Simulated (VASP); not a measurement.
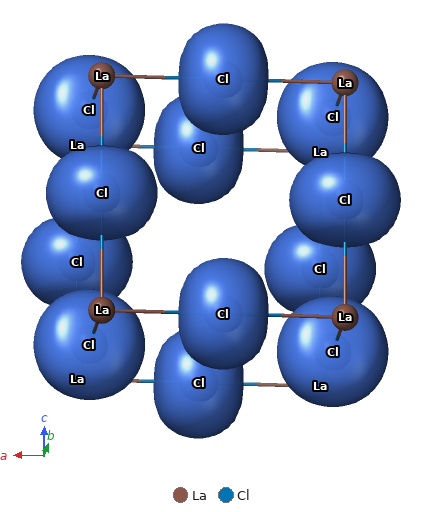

Figure. LaCl3. Isosurface of the electron localisation function at 0.75 (blue), seen at an oblique angle. Core shells and regions of very low density are left out. Sticks mark near contacts.

Space group Pm-3m; a generated structure, not necessarily the stable one; built by placing these elements on a known structure type.

Theory: VASP 6.6.1, Kohn-Sham DFT of a periodic cell, PBEsol, VASP PAW PBE potentials, recommended.

In a PAW calculation such maps are meaningful between the atoms, not at the nuclei.

```
La Cl
1.0
     5.51984    0.00000    0.00000
     0.00000    5.51984    0.00000
     0.00000    0.00000    5.51984
La Cl
1 3
Direct
  0.00000 0.00000 0.00000
  0.50000 0.00000 0.00000
  0.00000 0.00000 0.50000
  0.00000 0.50000 0.00000
```

Question: Describe the localisation domains.

Answer: At this value the surface marks out three regions wrapped around Cl (the valence shell of each), counted in one cell of 4 atoms. Regions shared between cells count once. Profiles from the grid: La–Cl (2.76 Å): the ELF peaks at about 0.85 in the valence shell of Cl, 0.8 Å from its nucleus, and drops to about 0.20 between the two atoms: an ionic contact with no shared pair.

Question: Does the calculation make it a metal, or give it a gap?

Answer: It is gapped, with a Kohn–Sham gap of 4.4 eV on the k-point mesh (the band edges may lie off the mesh, which would make the gap smaller).

Time and hardware: the PBEsol single point behind this (4 atoms in its input) needed 4.5 min of wall time on one MPI rank of Intel Xeon 6975P-C (Granite Rapids). The command was `mpirun -np 1 vasp_std > vasp.out`. The host was shared with other jobs, which can slow a run.
